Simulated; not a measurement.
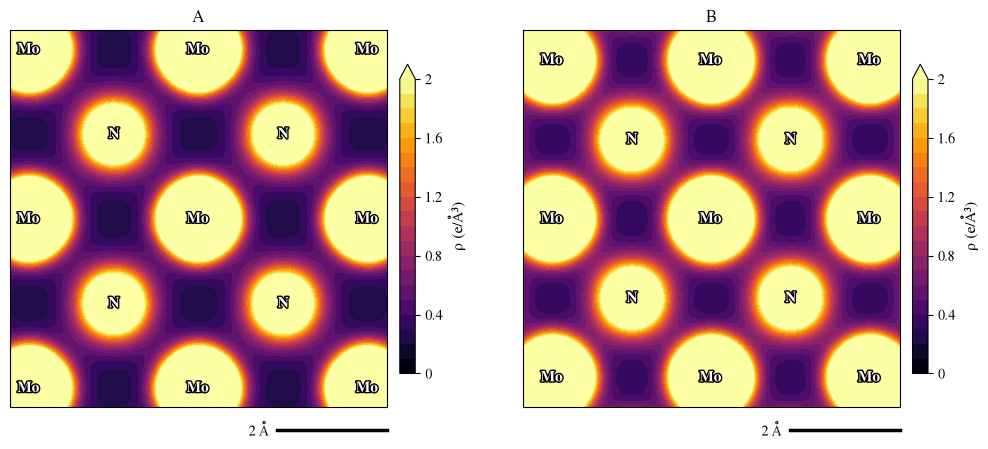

Mo$_{2}$N. The valence pseudo-density of two cells that differ in size, on the (001) plane of each (indices in the axes of the calculation cell), at one length scale and on one colour scale: A has 13.5 Å³ an atom and B 11.2.

Space group P4/mmm; a structure generated by program, which may or may not match a known phase; computed without spin polarisation.

All numbers below come from an electronic-structure code, DFT PBE, scalar-relativistic, plane waves, PAW.

**What changes from the larger cell to the smaller?**

From the larger cell to the smaller, one Mo–N contact goes from 2.17 to 2.04 Å, and the density at its midpoint from 0.57 to 0.78 e/Å³; the pressure goes from −23 to 35 GPa.

Of two timed runs behind this (PBE fixed-volume relaxation; inputs of 3 atoms), the shorter took 37 s of wall time and the longer 47 s, on one thread of Arm Neoverse V2. The hosts were shared, and the program was a development build.
